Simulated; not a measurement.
Take the following structure.

```
CELL_PARAMETERS angstrom
6.39900 0.00000 0.00000
0.00000 6.39900 0.00000
0.00000 0.00000 6.39900
ATOMIC_POSITIONS crystal
Ce 0.00000 0.00000 0.50000
Sb 0.00000 0.00000 0.00000
Ce 0.00000 0.50000 0.00000
Sb 0.00000 0.50000 0.50000
Ce 0.50000 0.00000 0.00000
Sb 0.50000 0.00000 0.50000
Ce 0.50000 0.50000 0.50000
Sb 0.50000 0.50000 0.00000
```

Say what kind of structure these coordinates give.

Formula: CeSb. The atoms follow space group Fm-3m (No. 225); the Bravais lattice is face-centred cubic. In terms of structure types, this is rock salt (NaCl type). Atoms per cell: 8 (4 Ce, 4 Sb). Ce is linked to six Sb in an octahedral arrangement at 3.20 Å. About every Sb there are six Ce in an octahedral arrangement at 3.20 Å. The bonds build a three-dimensional framework.

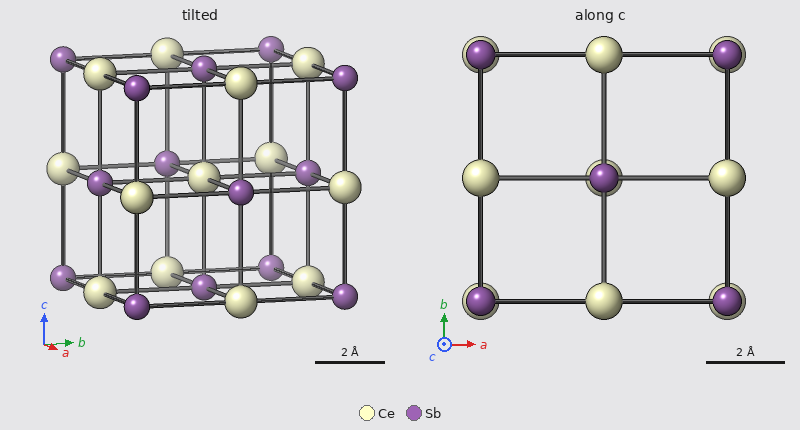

A ball-and-stick picture of a crystal structure, seen slightly off an axis and along the c axis. The conventional unit cell is outlined; an atom on or near a face, edge or corner is repeated at each equivalent position. Colours: cerium light yellow, antimony purple.

The initial geometry was a structure type known for this compound. Earlier steps of the study, as a rule a relaxation of our own, may have changed the cell and positions, so they can lie some per cent off the listed ones. An electronic-structure calculation with the program was run on it.

Run time: the PBEsol+U single point behind this (4 atoms in its input) took 11 s of wall time on 4 threads of Arm Neoverse V1, with a peak memory of 0.91 GiB. Launch command: `dft run input.yaml --threads 4 --pin off --max-ram 9216MiB --backend cpu --events-out ev --progress --plain --runs-dir out`. The host was shared with other jobs. The program was a development build.
